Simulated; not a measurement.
Molecular dynamics, with input and output: Tl (part 2 of 4)

Tl (P1, 36 atoms in the cell); DFT PBEsol, scalar-relativistic, plane waves, PAW, no spin polarisation; cutoff 420 eV, 1×1×1 k-mesh, Fermi–Dirac smearing of 0.1 eV. The structure was built on a prototype by a generator; it need not be a known phase. It belongs to a series of runs on one base structure; here: dynamics from the last frame of the run before.

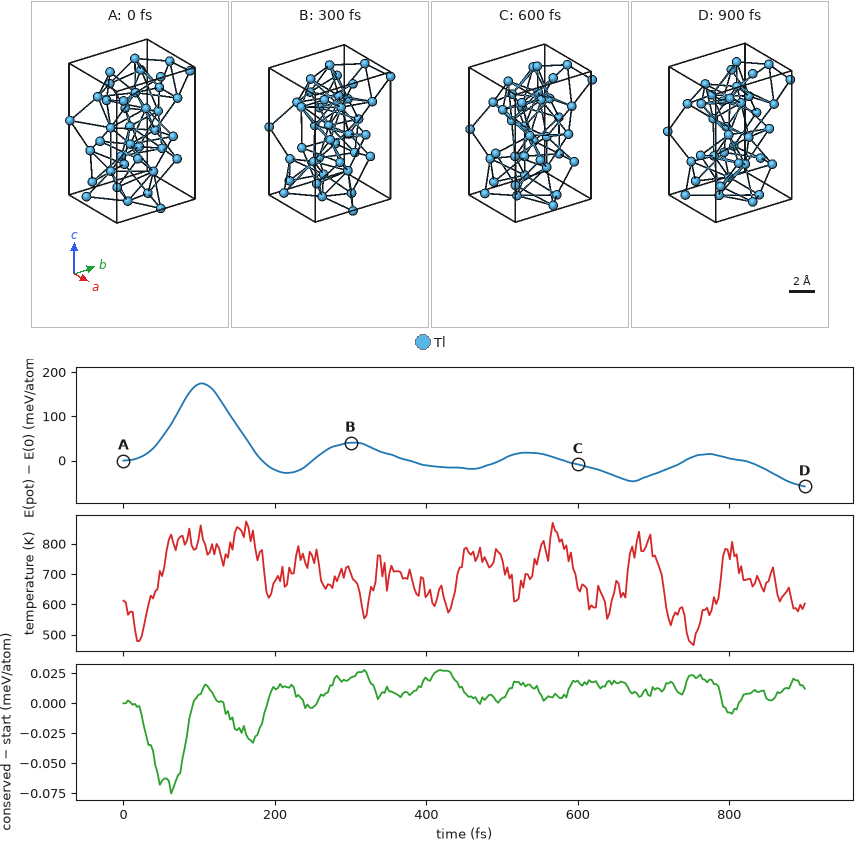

*Frames of the molecular dynamics (ball-and-stick, simulation cell, seen slightly off an axis) above the curves, on which the letters mark them.*

The trajectory kept here has 301 frames over 900 fs. The temperature starts at 612 K, ranges from 466 to 874 K and averages 683 K over the second half. The potential energy ends 58.6 meV/atom below its first value. The conserved quantity stays within 0.1 meV/atom. With the common drift removed, the root-mean-square displacement is 0.85 Å, and Tl23 has moved furthest (1.52 Å).

```
[...]
  E_xc         = -8271.744369
  E_vxc        = -5167.812502  (∫ρ·V_xc dr)
  E_paw        = -360633.819510  (= ΣΔE_a)
  E_vpaw       = -9857.861350  (= ΣTr[D̂ρ^β])
  E_aug_tail   = 0.001216  (compensation charges beyond the density's cutoff)
  E_ewald      = -41512.605639
  E_core_change = 1.377542  (= ΣΔE_core)
  E_smearing   = -0.519237  (= −TS)
  E_closure    = -0.000000  (closes the sum)
  Σ components = -406637.634958   (vs F -406637.634958, Δ=0.00e0)
--- Forces (eV/Å), atoms counted from 1 ---
  atom   1  Tl     0.15338349     0.30827215     0.33975254
  atom   2  Tl    -0.35701574     0.03451756     0.52989839
  atom   3  Tl    -0.24529109    -0.63616776    -1.17682888
  atom   4  Tl     0.13157452     0.66460629     0.44109069
  atom   5  Tl     0.08468432     0.16622870    -0.16475531
  atom   6  Tl    -0.37073369     0.28753594    -1.02753578
  atom   7  Tl     0.09448214     0.25730053     0.39645831
  atom   8  Tl    -0.34287085     0.03049940    -0.21952267
  atom   9  Tl    -0.08917033     0.81027564     0.70322893
  atom  10  Tl     0.08393474    -0.54863044     0.51077850
  atom  11  Tl     0.61379174    -0.78351256    -0.17788198
  atom  12  Tl     0.06339584     0.21666336     0.57010782
  atom  13  Tl     0.51456160    -0.59947286    -0.09756688
  atom  14  Tl    -0.18697504     0.34887054    -0.15928295
  atom  15  Tl     0.41451032     0.05251972    -0.00316061
  atom  16  Tl    -0.04802396     0.49301661     0.15317120
  atom  17  Tl    -0.07359523    -0.03767634     0.30195584
  atom  18  Tl     0.26755483     0.01301681    -0.12221667
  atom  19  Tl    -0.17904284    -0.12460105    -0.56040872
  atom  20  Tl     0.53508422     0.35656658    -0.42435559
  atom  21  Tl    -0.06946317     0.27802742     0.86701145
  atom  22  Tl    -0.83533261    -0.08523459    -0.95033940
  atom  23  Tl     0.47346932     0.06112216     1.02532368
  atom  24  Tl    -0.00710442    -0.53615182    -0.96684372
  atom  25  Tl    -0.44098418     0.00749696    -0.12957696
  atom  26  Tl    -0.06341525    -0.02195900    -1.14575170
  atom  27  Tl    -0.12610080    -0.20594649     1.54314419
  atom  28  Tl     0.04548395    -1.06666541    -1.07235763
  atom  29  Tl     0.28584063     0.08972761     0.14829377
  atom  30  Tl     0.41650421     0.61313298    -0.07305533
  atom  31  Tl     0.73267834     0.07925889     0.46314557
  atom  32  Tl    -0.01377156     0.37471899     0.37581300
  atom  33  Tl    -0.49932161    -0.63663848    -0.24759381
  atom  34  Tl     0.21071894     0.00308190     0.61396164
  atom  35  Tl    -0.39913762     0.06185009    -0.24362303
  atom  36  Tl    -0.77430355    -0.32565132    -0.02047989
  max |Σ_I F_I| component: 2.00e-6 eV/Å
--- Stress (GPa, compression-positive) ---
        6.967042       0.551584       0.374213
        0.551584       7.644040       0.558699
        0.374213       0.558699       9.429964
  P = ⅓ Tr σ = 8.0137 GPa (80.137 kbar)
--- MD trajectory: 300 steps, t = 0.0 → 900.0 fs ---
  final state: T = 603.0 K   F+E_penalty+E_count = -406637.63420805 eV   E_kin = 2.805874 eV
  conserved energy: peak-to-peak 3.710e-3 eV (1.031e-4 eV/atom) at the most on one of 2 selections of grids, which stood over 837.0 fs
  cell: V = 953.4694 Å³ at the end; means of 301 rows, the approach among them: V = 938.9383 Å³, P_inst = 9.8445 GPa
  mean static stress (GPa): xx 9.0845  yy 9.6796  zz 9.6664  yz 0.0082  xz -0.0771  xy -0.0154
  the result is of one more SCF, on plane waves selected at the last cell: its energy does not rank with the rows'
```

Trajectory as extended XYZ (Å, eV, eV/Å), 13 of the 301 frames kept, from step=0 to step=300:
```
36
Lattice="10.3800 0.0000 0.0000 -5.1900 8.9893 0.0000 0.0000 0.0000 11.0651" Properties=species:S:1:pos:R:3:forces:R:3 step=0 time_fs=0.0 energy=-406635.52458 temperature=612.5 pressure_GPa=4.72
Tl   -0.3159   -0.3198   -0.3368    0.0262  -0.1165  -0.2796
Tl    0.6100    1.6233    3.7154   -0.0582  -0.3481  -0.3899
Tl    0.0642    0.0590    6.2573   -0.5633   0.2347   0.2165
Tl   -0.0680    2.5620    7.9883   -0.1387  -0.0597  -0.1577
Tl   -1.1441    2.5222    0.6008    0.1054   0.3391   0.2303
Tl   -1.5590    5.2388    2.4214    0.4793  -0.1496  -0.7665
Tl   -2.0401    2.6817    4.6940    0.3715  -0.0251  -0.2420
Tl   -2.3317    4.5297    8.3903    0.3446   0.2614  -0.9000
Tl   -3.4381    5.2563   -0.0376   -0.4796  -0.1992   0.0287
Tl   -3.8465    7.7674    2.4570   -0.1124   0.4677  -0.3846
Tl   -3.7088    6.4622    5.8409   -0.8040  -1.6281   0.4736
Tl   -3.0152    7.5720    9.1193   -0.8106   0.0804  -0.0247
Tl    3.1190    0.2736    0.5434    0.0107  -0.2765  -0.2479
Tl    3.6952    2.1894    2.6372   -0.1809   0.3630   1.4557
Tl    2.8968   -0.1982    5.7076    1.2277   0.5641  -0.5807
Tl    3.7182    1.7977    8.6319    0.3799   0.2380  -0.0143
Tl    1.6634    2.9404   -0.6280    0.2738   0.0643   0.2079
Tl    1.3916    4.3096    2.4977   -0.1334  -0.0576  -0.3904
Tl    2.4997    2.6543    5.9670    0.3189   0.9946   0.3466
Tl    1.5242    5.2375    8.4579    0.2223   0.7140   0.2663
Tl   -0.6581    6.0711   -0.3160    0.8348   0.1928  -0.4307
Tl   -0.2258    8.2974    3.0865   -0.0705  -0.0299   0.2927
Tl   -0.9186    5.7451    5.0264    0.3446   0.0430   1.1534
Tl   -0.2854    8.0833    8.2153    0.0952  -0.5843  -0.2332
Tl    6.4917   -0.6408   -0.3004    0.0961  -0.2221   0.3451
Tl    6.8505    1.4531    2.0651    0.1394   0.0148   0.3110
Tl    5.9853    0.3033    5.8457    0.2512   0.2360  -0.2929
Tl    6.8752    2.0157    9.2824   -0.1080  -0.6274  -0.1335
Tl    5.0713    3.1226    0.3495   -0.4851   0.0957  -0.8035
Tl    5.9951    5.0033    2.8743   -0.6172  -0.7883   0.7623
Tl    5.4633    3.1874    5.2237   -0.1356   0.3473  -0.1144
Tl    4.7771    4.8388    7.9100   -0.2149  -0.2293   0.1196
Tl    3.2806    5.6213    0.3693    0.1374   0.5116   0.4343
Tl    3.3740    8.1514    3.0411    0.0009  -0.2284   0.0729
Tl    3.2941    6.2331    5.6221   -0.3473   0.1087  -0.3269
Tl    3.1071    8.2996    8.0793   -0.4004  -0.3010  -0.0033
36
Lattice="9.9912 0.0000 0.0000 -4.9956 8.6526 0.0000 0.0000 0.0000 10.6506" Properties=species:S:1:pos:R:3:forces:R:3 step=25 time_fs=75.0 energy=-406631.23092 temperature=823.5 pressure_GPa=12.01
Tl   -0.3028   -0.3853   -0.2782   -0.0437   0.5015  -0.3897
Tl    0.6610    1.6185    3.4972   -0.2934  -0.7159  -0.4932
Tl   -0.1577    0.2098    5.9480    0.1228  -0.5688  -0.4416
Tl   -0.0832    2.4909    7.6224    0.0029  -0.1785   0.1140
Tl   -1.1495    2.3662    0.6013    0.6143   0.1589   0.0626
Tl   -1.3345    4.8229    2.3269   -1.3789   0.3329  -0.6975
Tl   -1.8944    2.5670    4.4346   -0.1284   0.2505   0.1366
Tl   -2.2675    4.3352    7.9030    0.4762   0.9264  -1.0121
Tl   -3.3387    5.0942   -0.0710   -0.1159  -0.5882   0.6574
Tl   -3.7694    7.4722    2.2603   -0.1208   0.1083   0.0760
Tl   -3.6384    6.1799    5.6723   -0.3461  -0.1774   0.6041
Tl   -3.0748    7.2635    8.7801   -0.1526   0.3981  -0.7273
Tl    3.0370    0.2301    0.5848    0.2540  -0.1209  -0.5327
Tl    3.4432    2.1496    2.7410    0.4968   0.2802   0.2341
Tl    2.9189   -0.0830    5.2918   -0.3051  -0.1717  -0.4382
Tl    3.6704    1.6463    8.4174    0.6703  -0.4565  -0.9347
Tl    1.7637    2.8827   -0.7035   -0.6639   0.0675   1.2145
Tl    1.2730    4.2331    2.3568    1.5327   0.1381  -0.7341
Tl    2.4187    2.6693    5.7621   -0.1181   1.0747   1.0293
Tl    1.2845    5.0431    8.2209    0.8776   1.0388  -0.8137
Tl   -0.4605    5.8720   -0.4293   -1.1104  -0.4995   0.6657
Tl   -0.2517    7.8227    2.8909    0.1367  -0.0176   0.1383
Tl   -0.8494    5.7585    4.8995    0.3037  -0.3404   1.1520
Tl   -0.2796    7.7033    7.7144   -0.3805  -0.8159  -0.2017
Tl    6.2877   -0.6929   -0.3181    0.3010   0.7306   0.2741
Tl    6.5978    1.1694    1.9904   -0.8875   1.2756   0.0506
Tl    5.9288    0.3989    5.5737    0.7031   0.0184  -0.4525
Tl    6.6683    2.0258    9.0185   -0.0002  -1.1670  -0.1927
Tl    4.6923    3.0665    0.2433   -0.3476   0.1732   0.3045
Tl    5.7615    4.7894    3.0123    0.1061   0.2904  -0.7100
Tl    5.1483    3.0177    4.9319    0.4310  -0.0648   1.0121
Tl    4.5630    4.6306    7.6823   -0.4390  -0.1962   0.4727
Tl    3.2465    5.7506    0.3533    0.1614  -0.3531   0.6377
Tl    3.2864    7.8513    2.9058    0.5298  -0.9821   0.6695
Tl    3.1979    5.9684    5.4658   -0.7777   0.0607  -0.7488
Tl    2.8941    7.9675    7.8071   -0.1108  -0.4105   0.0148
36
Lattice="9.9855 0.0000 0.0000 -4.9927 8.6477 0.0000 0.0000 0.0000 10.6445" Properties=species:S:1:pos:R:3:forces:R:3 step=50 time_fs=150.0 energy=-406632.65728 temperature=855.7 pressure_GPa=11.23
Tl   -0.2133   -0.3141   -0.3620   -0.5206   0.8544   0.0056
Tl    0.7378    1.6011    3.3176   -0.4514  -0.1404  -0.0682
Tl   -0.3297    0.2856    5.8103    0.3681  -0.7595  -0.1513
Tl   -0.1632    2.5561    7.5616    0.1867  -0.2653   0.2074
Tl   -1.2105    2.2586    0.5961    0.4522  -0.0184   0.1692
Tl   -1.4126    4.7034    2.2313   -0.8246   0.4458   0.6302
Tl   -1.7872    2.5788    4.4455   -0.1020   0.5263  -0.1881
Tl   -2.2945    4.4744    7.6035    0.3642  -0.3566   0.4327
Tl   -3.3010    4.9550   -0.1371   -0.4544  -0.5220  -0.2266
Tl   -3.8964    7.4967    2.3994    0.7790  -0.2452  -0.5409
Tl   -3.6898    6.0527    5.7986   -0.7806   0.9641  -0.3165
Tl   -3.2914    7.4182    8.6015    0.4685  -0.5491  -0.5324
Tl    2.9746    0.1180    0.5761    0.1781  -0.0782  -0.1847
Tl    3.4982    2.2182    2.9290    0.1568   0.0245   0.4387
Tl    2.9063   -0.1001    5.0695   -0.7161   0.2991   0.1597
Tl    3.7571    1.4986    8.3943    0.3150  -0.4115  -0.9317
Tl    1.8194    2.9133   -0.8079   -0.9183   0.5607   0.3281
Tl    1.2992    4.2369    2.1259    1.1909   0.1399  -0.6053
Tl    2.3512    2.9816    5.8737    0.1007  -0.1573   0.4836
Tl    1.1992    5.2236    8.0623    0.8330   0.0627  -0.0091
Tl   -0.5097    5.8539   -0.3786   -0.5706  -0.0697   0.1815
Tl   -0.3087    7.7187    2.8070    0.2714   0.0197  -0.0998
Tl   -0.7276    5.8085    4.9998    0.0248  -0.8709   0.1950
Tl   -0.4533    7.5186    7.5867   -0.3314   0.0707  -0.4555
Tl    6.3866   -0.7575   -0.2227   -0.1855   0.6375  -0.0798
Tl    6.4984    1.2113    2.0930   -0.1469   0.4478   0.0962
Tl    6.0911    0.3719    5.4324    0.0604  -0.3755   0.0709
Tl    6.5641    1.9985    9.0319    0.3809   0.0035  -0.0049
Tl    4.4586    2.9892    0.4522    0.5692   0.5335  -0.4584
Tl    5.7221    4.7514    3.1148    0.3334   0.5421  -1.1379
Tl    5.2050    2.9979    5.0609    0.3913  -0.2128   1.6275
Tl    4.4041    4.5658    7.8503   -0.4124   0.2230   0.2061
Tl    3.4131    5.9231    0.3885    0.1673  -1.0095   0.6163
Tl    3.3943    7.7041    3.0448   -0.9038   0.0467   0.3429
Tl    2.9837    5.9732    5.3860   -0.3959  -0.1502  -0.2146
Tl    2.7849    7.9457    7.7688    0.1227  -0.2094   0.0142
36
Lattice="10.1994 0.0000 0.0000 -5.0997 8.8330 0.0000 0.0000 0.0000 10.8726" Properties=species:S:1:pos:R:3:forces:R:3 step=75 time_fs=225.0 energy=-406636.46305 temperature=703.1 pressure_GPa=6.45
Tl   -0.2138   -0.1748   -0.3421    0.0004  -0.1189  -0.3329
Tl    0.6154    1.6419    3.2293    0.2265   0.1596  -0.1808
Tl   -0.4449    0.2160    5.7580    0.0664  -0.3106   0.5414
Tl   -0.2276    2.5902    7.7553    0.4969  -0.4631  -0.1451
Tl   -1.2184    2.2207    0.6957    0.2390   0.9717   0.1798
Tl   -1.5438    4.9110    2.3660    0.7732   0.0594  -0.1044
Tl   -1.7404    2.7299    4.5114   -0.2382   0.3054   0.0560
Tl   -2.3330    4.5719    7.7820   -0.0775   0.1456  -0.0911
Tl   -3.5214    4.9017   -0.3005    0.0055   0.1139   0.2899
Tl   -4.0295    7.6528    2.6531    0.0119  -0.0841  -0.5800
Tl   -3.8949    6.2308    5.8951   -0.4409   0.5205   0.0556
Tl   -3.4308    7.5885    8.6929   -0.3416  -0.4975   0.2018
Tl    2.9398    0.0654    0.6022    0.0804   0.1538  -0.0344
Tl    3.5704    2.3143    3.2062    0.1681   0.1893   0.7246
Tl    2.8145    0.0061    5.0757   -0.1231  -0.2049   0.2303
Tl    4.0076    1.3188    8.4413   -0.4218   0.8483  -0.0196
Tl    1.7356    3.0517   -0.7695    0.1271  -0.0385  -0.8101
Tl    1.4809    4.2757    1.8736    0.0681   0.3314   0.1334
Tl    2.2963    3.2300    6.1382    0.0876  -1.0169   0.2500
Tl    1.4303    5.5675    8.1770   -0.1981  -0.7604   0.8702
Tl   -0.6198    5.8568   -0.3559    0.0088   0.1248  -0.3141
Tl   -0.4238    7.8431    2.8085    0.6265   0.2594   0.2417
Tl   -0.7264    5.7421    5.2680   -0.1186  -0.2748  -0.4080
Tl   -0.6867    7.5567    7.6014    0.1861  -0.5396  -0.4188
Tl    6.6241   -0.8226   -0.0832   -0.4616   0.0388   0.0186
Tl    6.6824    1.4215    2.2627   -0.5277  -0.2512  -0.0514
Tl    6.2802    0.3615    5.4494   -0.2081  -0.6118   0.1433
Tl    6.6907    2.1622    9.2769    0.2116  -0.4101   0.2108
Tl    4.4867    3.0203    0.6626    0.1045  -0.1251  -0.7621
Tl    5.9480    4.8423    3.0545   -0.6824  -0.5843   0.2148
Tl    5.4497    3.0530    5.4534    0.1323   0.6012   0.3741
Tl    4.4466    4.5704    8.0599    0.0574   0.1284   0.2363
Tl    3.6407    5.9964    0.4475    0.3027  -0.2201   0.4340
Tl    3.2736    7.8441    3.2834   -0.4179   0.1657  -0.2262
Tl    2.8877    5.9318    5.4463   -0.1808   0.5489  -0.4077
Tl    2.7009    8.0854    7.9899    0.4573   0.8460  -0.5198
36
Lattice="10.0113 0.0000 0.0000 -5.0056 8.6700 0.0000 0.0000 0.0000 10.6720" Properties=species:S:1:pos:R:3:forces:R:3 step=100 time_fs=300.0 energy=-406634.07068 temperature=705.3 pressure_GPa=10.69
Tl   -0.2725    0.0859   -0.4231    0.2434  -1.0267  -0.6865
Tl    0.5321    1.6049    3.0346    0.2276   0.0352   0.2438
Tl   -0.4271    0.1684    5.6314    0.2116   0.1081  -0.0775
Tl   -0.2900    2.5537    7.5161    0.4403  -0.6092  -0.0898
Tl   -1.2563    2.2694    0.7323    0.1170   1.8147   0.6273
Tl   -1.5033    4.9966    2.3385    0.8948  -0.0196  -0.3741
Tl   -1.8267    2.9036    4.3791    0.4523  -0.5945   0.2793
Tl   -2.2750    4.5131    7.7363   -0.1422   0.0376  -0.4021
Tl   -3.5917    4.7600   -0.2873    0.1269   0.9289   0.7421
Tl   -3.8945    7.4015    2.7685   -0.6430  -0.3887   0.0375
Tl   -4.0096    6.0603    5.8943   -0.0620   0.9180  -0.1175
Tl   -3.4078    7.3538    8.6132   -0.3221  -0.1020   0.3943
Tl    2.7252    0.1775    0.8007    0.0734   0.4576  -0.5242
Tl    3.4969    2.4870    3.4054    0.0094   0.1323  -0.3279
Tl    2.7692    0.1029    5.0830   -0.3030  -0.4096   0.1048
Tl    3.9410    1.2175    8.2135   -0.1783   0.4103   0.0267
Tl    1.6681    2.9621   -0.7956    0.0044  -0.3851  -1.0120
Tl    1.4871    4.1736    1.7336   -0.2991   0.4756   0.7286
Tl    2.2850    3.0818    6.1050   -0.0837  -0.3437   0.4101
Tl    1.5297    5.5012    8.2061   -0.7774  -0.6539   0.7026
Tl   -0.7067    5.6027   -0.4076    0.2028   0.2122  -0.2878
Tl   -0.4640    7.7214    2.7732    0.8322   0.4176   0.2735
Tl   -0.5623    5.4732    5.2387    0.2167  -0.6490  -1.1157
Tl   -0.7072    7.2256    7.2694    0.2106   0.7210   0.7682
Tl    6.5085   -0.8588    0.0138   -0.1321  -0.1334  -0.0187
Tl    6.5331    1.5144    2.3302   -0.7141  -0.8645  -0.2563
Tl    6.0791    0.3952    5.3492   -0.2513  -0.3314   0.2428
Tl    6.6376    2.1558    9.3414   -0.1390  -1.5202  -0.8086
Tl    4.3992    2.8702    0.6404   -0.4374  -0.7585  -0.1488
Tl    5.8281    4.5566    2.9798   -0.7561   0.1107   0.0571
Tl    5.4501    3.1586    5.6084    0.2983  -0.1399   0.4638
Tl    4.2431    4.6010    7.9434    0.5327   0.2467   0.5284
Tl    3.6628    5.7520    0.4806    0.3399   0.8821   0.2608
Tl    3.0211    7.6730    3.2445    0.0720   0.9053  -1.3289
Tl    2.7463    5.9140    5.2328   -0.4830  -0.8687   0.6465
Tl    2.8320    7.9219    7.7866    0.2175   0.9848   0.0385
```

The PBEsol dynamics run behind this (36 atoms in its input) took 19 min of wall time on 4 threads of Intel Xeon Platinum 8259CL (Skylake/Cascade Lake), with a peak memory of 1.3 GiB. Launch command: `dft run input.yaml --threads 4 --pin off --max-ram 10240MiB --backend cpu --events-out ev --progress --plain --runs-dir out`. The host was shared with other jobs. The program was a development build.
